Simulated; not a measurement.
**Molecular dynamics of LiLaO2 (part 1 of 3)**

The run: molecular dynamics of LiLaO2 (P4/mmm, 32 atoms in the cell). Method and program: DFT, r2SCAN, plane waves, PAW.

The structure was built on a prototype by a generator; it need not be a known phase. The run did not end well. The geometry comes from this level: r2SCAN. It belongs to a series of runs on one base structure; here: npt_langevin at 800 K.

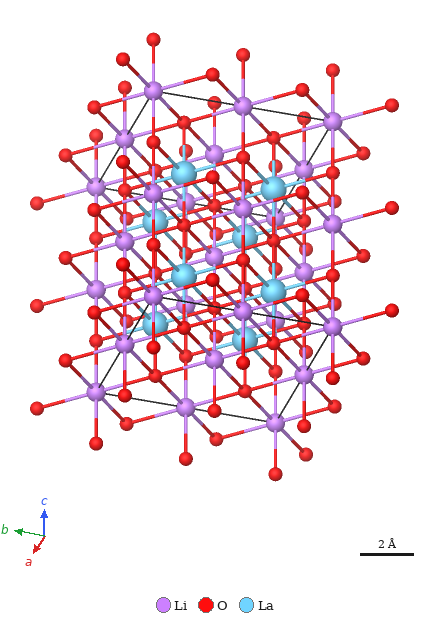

**Figure 1.** The input geometry (ball-and-stick view of the cell of the calculation, seen at an oblique angle; bonded neighbours outside the cell are drawn too). An atom can appear more than once, as a periodic image. Near neighbours in the periodic cell (some may lie outside the picture): Li has 6 O at 2.30 to 2.52 Å; O has 4 La at 2.52 Å and 2 Li at 2.30 Å; La has 6 O at 2.30 to 2.52 Å; O has 2 La at 2.30 Å and 4 Li at 2.52 Å.

## Input
```yaml
crystal:
  lattice:
    - [7.1145502517, 0.0, 0.0]
    - [0.0, 7.1145502517, 0.0]
    - [0.0, 0.0, 9.1849888544]
  atoms:
    - { symbol: Li, position: [0.0, 0.0, 0.0] }
    - { symbol: O, position: [0.0, 0.0, 0.25] }
    - { symbol: La, position: [0.25, 0.25, 0.25] }
    - { symbol: O, position: [0.25, 0.25, 0.0] }
    - { symbol: Li, position: [0.0, 0.0, 0.5] }
    - { symbol: O, position: [0.0, 0.0, 0.75] }
    - { symbol: La, position: [0.25, 0.25, 0.75] }
    - { symbol: O, position: [0.25, 0.25, 0.5] }
    - { symbol: Li, position: [0.0, 0.5, 0.0] }
    - { symbol: O, position: [0.0, 0.5, 0.25] }
    - { symbol: La, position: [0.25, 0.75, 0.25] }
    - { symbol: O, position: [0.25, 0.75, 0.0] }
    - { symbol: Li, position: [0.0, 0.5, 0.5] }
    - { symbol: O, position: [0.0, 0.5, 0.75] }
    - { symbol: La, position: [0.25, 0.75, 0.75] }
    - { symbol: O, position: [0.25, 0.75, 0.5] }
    - { symbol: Li, position: [0.5, 0.0, 0.0] }
    - { symbol: O, position: [0.5, 0.0, 0.25] }
    - { symbol: La, position: [0.75, 0.25, 0.25] }
    - { symbol: O, position: [0.75, 0.25, 0.0] }
    - { symbol: Li, position: [0.5, 0.0, 0.5] }
    - { symbol: O, position: [0.5, 0.0, 0.75] }
    - { symbol: La, position: [0.75, 0.25, 0.75] }
    - { symbol: O, position: [0.75, 0.25, 0.5] }
    - { symbol: Li, position: [0.5, 0.5, 0.0] }
    - { symbol: O, position: [0.5, 0.5, 0.25] }
    - { symbol: La, position: [0.75, 0.75, 0.25] }
    - { symbol: O, position: [0.75, 0.75, 0.0] }
    - { symbol: Li, position: [0.5, 0.5, 0.5] }
    - { symbol: O, position: [0.5, 0.5, 0.75] }
    - { symbol: La, position: [0.75, 0.75, 0.75] }
    - { symbol: O, position: [0.75, 0.75, 0.5] }
kpoints:
  mp_grid: { grid: [2, 2, 2] }
hamiltonian:
  xc: r2scan
scf:
  occupations: { method: fermi_dirac, width: 0.069 }
md:
  ensemble: npt_langevin
  temperature: 800
  timestep: 1.0
  n_steps: 30
  initial_velocities: maxwell_boltzmann
  seed: 3946
```

Command:
```bash
dft run input.yaml --threads 4 --pin off --max-ram 3686MiB --backend cpu --events-out ev --progress --plain --runs-dir out
```

## The program's output
```
Warning: md: disabling space-group detection — thermal motion breaks the input geometry's symmetry, so no spatial operation reduces the k-mesh or symmetrises the density; time reversal is kept, so that k and −k are solved as one point where they differ and the mesh holds both, and exact exchange and, on two spinor components, a DFT+U term hold to it where the run has them: on two components no moment then forms, and a state that bears one, which a typed moment (crystal.atoms[].spin; refused beside efield: under a hybrid functional) reaches, can lie lower, under hf by electronvolts; crystal.symmetry.detect: false (a key that needs symmetry detection or time reversal refuses this as the deck is read) with time_reversal: false beside it drops time reversal too
Engine: dft, aarch64-unknown-linux-gnu
Pseudopotentials: kind: paw
Pseudopotential: Li, paw, valence charge 3, recommended cutoff 500 eV (meta_gga), Li.paw
Pseudopotential: O, paw, valence charge 6, recommended cutoff 500 eV (meta_gga), O.paw
Pseudopotential: La, paw, valence charge 11, recommended cutoff 500 eV (meta_gga), La.paw
Functional definition: r2SCAN
  parameter k0 = 0.174
  parameter k1 = 0.065
  parameter a1 = 4.9479
  exchange = r2scan_x(k0 = k0, k1 = k1, a1 = a1)
  correlation = r2scan_c
Crystal: 32 atoms, lattice volume = 464.915 Å³
Basis set: ecut = 500 eV (smoothed over ±3.0 %; plane waves to 520.2 eV, density to 2080.8 eV), 12547 PW (Γ), exchange–correlation on 216×216×288 points (64 copies of the dense FFT grid, shifted against one another)
Bands: 136, of which v1, the nominal top of the filled ones, is band 104 counted from 1 (103 counted from 0)
Symmetry: 1 space group operations
k-points: 8
Non-local potential: Li, projectors of the file, l = 0: 3, l = 1: 2, l = 2: 1
Non-local potential: O, projectors of the file, l = 0: 2, l = 1: 2, l = 2: 1
Non-local potential: La, projectors of the file, l = 0: 3, l = 1: 2, l = 2: 2, l = 3: 3
PAW form: soft (Blöchl's): semilocal exchange-correlation on the pseudo side does not see the compensation charge
PAW frozen core: O, regenerated for the run's functional (the file was generated under x = pbe(κ = 0.804, μ = 0.2195149727645171), c = pbe(β = 0.06672455060314922))
PAW frozen core: La, regenerated for the run's functional (the file was generated under x = pbe(κ = 0.804, μ = 0.2195149727645171), c = pbe(β = 0.06672455060314922))
PAW one-centre angular grid: Li, 302 points (default); XC on 327 of its mesh's 2665 points in the sphere
PAW one-centre angular grid: O, 302 points (default); XC on 160 Gauss nodes
PAW one-centre angular grid: La, 974 points (default); XC on 160 Gauss nodes
Initial density: superposition of atomic densities (neutral atoms: chi_scale 0, normalization atom), corrected by the library's trained network
Initial wavefunctions: pseudopotential atomic-orbital guess
Functional: x = r2scan, c = r2scan; τ floored in thin density (d = 2e-4 eV/Å³)
SCF iter   1: F=—  HF=-60904.600654 eV  |F-HF|=—  |Δ(HF+E_count)|=         —  Δρ=1.41e-2  dr2=1.29e0  dr2_τ=1.01e0  ethr=1.77e-3  ⟨swp⟩=9.0  Hψ=5323  notcnv=0  defer=5
preconditioner: auto → Resta (q_TF=auto, 2.386 Å⁻¹)  ε∞=3.9  [insulator: Δε(μ)=1.957 eV  Ē_g=13.453 eV  σ=0.069 eV  W_gap=1.00  n_scr=98 (ndim 8)  ℏωp=22.8 eV  f_vac=0.000  D(μ)=0.00/eV (n_scr^D=0)  ε∞_Penn≈3.9]
SCF iter   2: F=—  HF=-60905.291567 eV  |F-HF|=—  |Δ(HF+E_count)|=   6.91e-1  Δρ=6.69e-3  dr2=8.66e-2  dr2_τ=4.80e-2  ethr=6.19e-4  ⟨swp⟩=3.1  Hψ=1941  notcnv=0  defer=205
SCF iter   3: F=—  HF=-60905.285153 eV  |F-HF|=—  |Δ(HF+E_count)|=   6.41e-3  Δρ=2.67e-3  dr2=2.68e-2  dr2_τ=1.72e-3  ethr=4.16e-5  ⟨swp⟩=2.2  Hψ=1659  notcnv=0  defer=77
automatic band count: iteration 3 solves 120 bands in place of 136: the levels show a gap, and the empty bands left out lie too high to hold charge; the band table lists the bands solved (type scf.n_extra_bands for more)
SCF iter   4: F=—  HF=-60905.282659 eV  |F-HF|=—  |Δ(HF+E_count)|=   2.49e-3  Δρ=7.01e-4  dr2=1.56e-3  dr2_τ=2.24e-4  ethr=1.29e-5  ⟨swp⟩=2.5  Hψ=1676  notcnv=0  defer=77
SCF iter   5: F=—  HF=-60905.282812 eV  |F-HF|=—  |Δ(HF+E_count)|=   1.53e-4  Δρ=3.60e-4  dr2=5.52e-4  dr2_τ=7.59e-5  ethr=7.50e-7  ⟨swp⟩=2.0  Hψ=1606  notcnv=0  defer=77
SCF iter   6: F=—  HF=-60905.282732 eV  |F-HF|=—  |Δ(HF+E_count)|=   7.91e-5  Δρ=9.40e-5  dr2=4.14e-5  dr2_τ=3.57e-6  ethr=2.65e-7  ⟨swp⟩=2.1  Hψ=1475  notcnv=0  defer=77
SCF iter   7: F=—  HF=-60905.282693 eV  |F-HF|=—  |Δ(HF+E_count)|=   3.96e-5  Δρ=5.53e-5  dr2=1.77e-5  dr2_τ=9.18e-7  ethr=1.99e-8  ⟨swp⟩=2.0  Hψ=1583  notcnv=0  defer=77
SCF iter   8: F=—  HF=-60905.283242 eV  |F-HF|=—  |Δ(HF+E_count)|=   5.49e-4  Δρ=1.89e-5  dr2=1.98e-6  dr2_τ=3.04e-8  ethr=8.52e-9  ⟨swp⟩=2.0  Hψ=1332  notcnv=0  defer=77
SCF iter   9: F=-60905.283242 eV  HF=-60905.283242 eV  |F-HF|=1.60e-8  |Δ(HF+E_count)|=   3.19e-7  Δρ=2.16e-6  dr2=2.29e-8  dr2_τ=9.19e-10  ethr=1.54e-11  ⟨swp⟩=3.2  Hψ=4146  notcnv=0
SCF 1 converged in 9 iterations: F = -60905.283242 eV  dr2 = 2.29e-8
  greatest PAW one-centre occupation: 0.999 electrons in one spin orbital (limit 2), on the Li atom at site 4 (counted from 0), in its partial waves of l = 0
md step     0: t =     0.00 fs  T =   775.0 K  F+E_penalty+E_count = -60905.28324160 eV  E_kin = 3.205648 eV  conserved = -60902.50100489 eV  P_inst = 0.7527 GPa  V = 464.9150 Å³  selection 1  (9 SCF iters)
Crystal: 32 atoms, lattice volume = 464.955 Å³
Initial density: handed on by an earlier stage of this run
Initial wavefunctions: those handed on with the density
iter 1 solved again at ethr=2.34e-6 eV; its pass at ethr=3.10e-3 eV (dr2=4.86e-3 eV) is discarded
SCF iter   1: F=—  HF=-60905.274867 eV  |F-HF|=—  |Δ(HF+E_count)|=         —  Δρ=1.29e-3  dr2=5.05e-3  dr2_τ=6.60e-2  ethr=2.34e-6  ⟨swp⟩=2.9  Hψ=5142  notcnv=0
automatic band count: iteration 1 solves 120 bands in place of 136: the levels show a gap, and the empty bands left out lie too high to hold charge; the band table lists the bands solved (type scf.n_extra_bands for more)
preconditioner: auto → Resta (q_TF=auto, 2.386 Å⁻¹)  ε∞=4.3  [insulator: Δε(μ)=1.753 eV  Ē_g=12.637 eV  σ=0.069 eV  W_gap=1.00  n_scr=98 (ndim 8)  ℏωp=22.8 eV  f_vac=0.000  D(μ)=0.00/eV (n_scr^D=0)  ε∞_Penn≈4.3]
SCF iter   2: F=—  HF=-60905.276181 eV  |F-HF|=—  |Δ(HF+E_count)|=   1.31e-3  Δρ=6.54e-4  dr2=1.58e-3  dr2_τ=1.45e-4  ethr=2.34e-6  ⟨swp⟩=2.5  Hψ=1797  notcnv=0
SCF iter   3: F=—  HF=-60905.276412 eV  |F-HF|=—  |Δ(HF+E_count)|=   2.31e-4  Δρ=2.23e-4  dr2=2.06e-4  dr2_τ=3.00e-5  ethr=7.61e-7  ⟨swp⟩=2.0  Hψ=1423  notcnv=0
SCF iter   4: F=—  HF=-60905.276428 eV  |F-HF|=—  |Δ(HF+E_count)|=   1.65e-5  Δρ=9.66e-5  dr2=3.48e-5  dr2_τ=5.48e-6  ethr=9.91e-8  ⟨swp⟩=2.0  Hψ=1652  notcnv=0
SCF iter   5: F=—  HF=-60905.276434 eV  |F-HF|=—  |Δ(HF+E_count)|=   5.20e-6  Δρ=3.69e-5  dr2=4.53e-6  dr2_τ=5.45e-7  ethr=1.68e-8  ⟨swp⟩=2.0  Hψ=1645  notcnv=0
SCF iter   6: F=—  HF=-60905.276984 eV  |F-HF|=—  |Δ(HF+E_count)|=   5.50e-4  Δρ=8.30e-6  dr2=2.33e-7  dr2_τ=2.50e-8  ethr=2.18e-9  ⟨swp⟩=2.0  Hψ=1764  notcnv=0
SCF iter   7: F=—  HF=-60905.276984 eV  |F-HF|=—  |Δ(HF+E_count)|=   1.09e-7  Δρ=6.53e-6  dr2=1.61e-7  dr2_τ=2.00e-8  ethr=1.54e-11  ⟨swp⟩=5.5  Hψ=3678  notcnv=0
SCF iter   8: F=-60905.276984 eV  HF=-60905.276984 eV  |F-HF|=4.34e-9  |Δ(HF+E_count)|=   2.14e-8  Δρ=1.31e-6  dr2=4.88e-9  dr2_τ=7.08e-10  ethr=1.54e-11  ⟨swp⟩=3.0  Hψ=3839  notcnv=0
SCF 2 converged in 8 iterations: F = -60905.276984 eV  dr2 = 4.88e-9
  greatest PAW one-centre occupation: 0.999 electrons in one spin orbital (limit 2), on the Li atom at site 20 (counted from 0), in its partial waves of l = 0
md step     1: t =     1.00 fs  T =   803.5 K  F+E_penalty+E_count = -60905.27698375 eV  E_kin = 3.323428 eV  conserved = -60902.50112480 eV  P_inst = 0.7742 GPa  V = 464.9545 Å³  selection 1  (8 SCF iters)
[... from here on the SCF iterations and repeated set-up lines of each step are left out, up to the last step ...]
SCF 3 converged in 8 iterations: F = -60905.258355 eV  dr2 = 5.20e-9
md step     2: t =     2.00 fs  T =   788.7 K  F+E_penalty+E_count = -60905.25835509 eV  E_kin = 3.262148 eV  conserved = -60902.50097313 eV  P_inst = 0.7478 GPa  V = 465.0559 Å³  selection 1  (8 SCF iters)
SCF 4 converged in 8 iterations: F = -60905.228483 eV  dr2 = 5.27e-9
md step     3: t =     3.00 fs  T =   774.9 K  F+E_penalty+E_count = -60905.22848280 eV  E_kin = 3.205125 eV  conserved = -60902.50096861 eV  P_inst = 0.7294 GPa  V = 465.1626 Å³  selection 1  (8 SCF iters)
SCF 5 converged in 8 iterations: F = -60905.187399 eV  dr2 = 5.94e-9
md step     4: t =     4.00 fs  T =   751.0 K  F+E_penalty+E_count = -60905.18739935 eV  E_kin = 3.106178 eV  conserved = -60902.50095080 eV  P_inst = 0.7187 GPa  V = 465.2355 Å³  selection 1  (8 SCF iters)
SCF 6 converged in 5 iterations: F = -60905.135761 eV  dr2 = 3.01e-8
md step     5: t =     5.00 fs  T =   740.6 K  F+E_penalty+E_count = -60905.13576112 eV  E_kin = 3.063478 eV  conserved = -60902.50092267 eV  P_inst = 0.7184 GPa  V = 465.3469 Å³  selection 1  (5 SCF iters)
SCF 7 converged in 6 iterations: F = -60905.073539 eV  dr2 = 8.81e-9
md step     6: t =     6.00 fs  T =   758.4 K  F+E_penalty+E_count = -60905.07353918 eV  E_kin = 3.137047 eV  conserved = -60902.50096039 eV  P_inst = 0.7302 GPa  V = 465.5442 Å³  selection 1  (6 SCF iters)
SCF 8 converged in 6 iterations: F = -60905.000229 eV  dr2 = 7.80e-9
md step     7: t =     7.00 fs  T =   767.1 K  F+E_penalty+E_count = -60905.00022904 eV  E_kin = 3.172846 eV  conserved = -60902.50097110 eV  P_inst = 0.7257 GPa  V = 465.8030 Å³  selection 1  (6 SCF iters)
SCF 9 converged in 6 iterations: F = -60904.917836 eV  dr2 = 6.12e-9
md step     8: t =     8.00 fs  T =   741.9 K  F+E_penalty+E_count = -60904.91783596 eV  E_kin = 3.068669 eV  conserved = -60902.50087708 eV  P_inst = 0.6723 GPa  V = 466.1481 Å³  selection 1  (6 SCF iters)
SCF 10 converged in 6 iterations: F = -60904.828671 eV  dr2 = 7.41e-9
md step     9: t =     9.00 fs  T =   720.6 K  F+E_penalty+E_count = -60904.82867131 eV  E_kin = 2.980578 eV  conserved = -60902.50077450 eV  P_inst = 0.6216 GPa  V = 466.5140 Å³  selection 1  (6 SCF iters)
SCF 11 converged in 8 iterations: F = -60904.732518 eV  dr2 = 7.68e-9
md step    10: t =    10.00 fs  T =   737.5 K  F+E_penalty+E_count = -60904.73251759 eV  E_kin = 3.050622 eV  conserved = -60902.50077159 eV  P_inst = 0.6217 GPa  V = 466.8372 Å³  selection 1  (8 SCF iters)
SCF 12 converged in 6 iterations: F = -60904.634070 eV  dr2 = 9.88e-9
md step    11: t =    11.00 fs  T =   697.5 K  F+E_penalty+E_count = -60904.63406964 eV  E_kin = 2.884888 eV  conserved = -60902.50057220 eV  P_inst = 0.5658 GPa  V = 467.1615 Å³  selection 1  (6 SCF iters)
SCF 13 converged in 6 iterations: F = -60904.537886 eV  dr2 = 8.62e-9
md step    12: t =    12.00 fs  T =   685.4 K  F+E_penalty+E_count = -60904.53788580 eV  E_kin = 2.835229 eV  conserved = -60902.50050510 eV  P_inst = 0.5333 GPa  V = 467.4853 Å³  selection 1  (6 SCF iters)
SCF 14 converged in 6 iterations: F = -60904.443016 eV  dr2 = 9.87e-9
md step    13: t =    13.00 fs  T =   654.7 K  F+E_penalty+E_count = -60904.44301597 eV  E_kin = 2.707987 eV  conserved = -60902.50040367 eV  P_inst = 0.4827 GPa  V = 467.8010 Å³  selection 1  (6 SCF iters)
SCF 15 converged in 6 iterations: F = -60904.348689 eV  dr2 = 8.56e-9
md step    14: t =    14.00 fs  T =   689.2 K  F+E_penalty+E_count = -60904.34868901 eV  E_kin = 2.850791 eV  conserved = -60902.50040413 eV  P_inst = 0.4930 GPa  V = 468.1069 Å³  selection 1  (6 SCF iters)
SCF 16 converged in 6 iterations: F = -60904.257317 eV  dr2 = 7.23e-9
md step    15: t =    15.00 fs  T =   647.6 K  F+E_penalty+E_count = -60904.25731651 eV  E_kin = 2.678543 eV  conserved = -60902.50031285 eV  P_inst = 0.4170 GPa  V = 468.4575 Å³  selection 1  (6 SCF iters)
SCF 17 converged in 6 iterations: F = -60904.171301 eV  dr2 = 1.02e-8
md step    16: t =    16.00 fs  T =   645.4 K  F+E_penalty+E_count = -60904.17130067 eV  E_kin = 2.669567 eV  conserved = -60902.50023534 eV  P_inst = 0.3535 GPa  V = 468.8962 Å³  selection 1  (6 SCF iters)
SCF 18 converged in 5 iterations: F = -60904.087320 eV  dr2 = 2.90e-8
md step    17: t =    17.00 fs  T =   632.7 K  F+E_penalty+E_count = -60904.08731974 eV  E_kin = 2.617037 eV  conserved = -60902.50026443 eV  P_inst = 0.2652 GPa  V = 469.3860 Å³  selection 1  (5 SCF iters)
SCF 19 converged in 5 iterations: F = -60904.003127 eV  dr2 = 2.29e-8
md step    18: t =    18.00 fs  T =   623.1 K  F+E_penalty+E_count = -60904.00312671 eV  E_kin = 2.577516 eV  conserved = -60902.50018866 eV  P_inst = 0.1828 GPa  V = 469.8578 Å³  selection 1  (5 SCF iters)
SCF 20 converged in 6 iterations: F = -60903.919390 eV  dr2 = 8.58e-9
md step    19: t =    19.00 fs  T =   642.0 K  F+E_penalty+E_count = -60903.91939002 eV  E_kin = 2.655604 eV  conserved = -60902.50018569 eV  P_inst = 0.1483 GPa  V = 470.2352 Å³  selection 1  (6 SCF iters)
SCF 21 converged in 8 iterations: F = -60903.841577 eV  dr2 = 5.90e-9
md step    20: t =    20.00 fs  T =   626.2 K  F+E_penalty+E_count = -60903.84157731 eV  E_kin = 2.590131 eV  conserved = -60902.50013022 eV  P_inst = 0.0944 GPa  V = 470.5363 Å³  selection 1  (8 SCF iters)
Crystal: 32 atoms, lattice volume = 470.845 Å³
```

Time and hardware: the r2SCAN dynamics run behind this (32 atoms in its input) was stopped at its time limit after 7.6 min of wall time on 4 threads of Arm Neoverse V2, with a peak memory of 2.9 GiB. The host was shared, so the time is rough. The program was a development build.
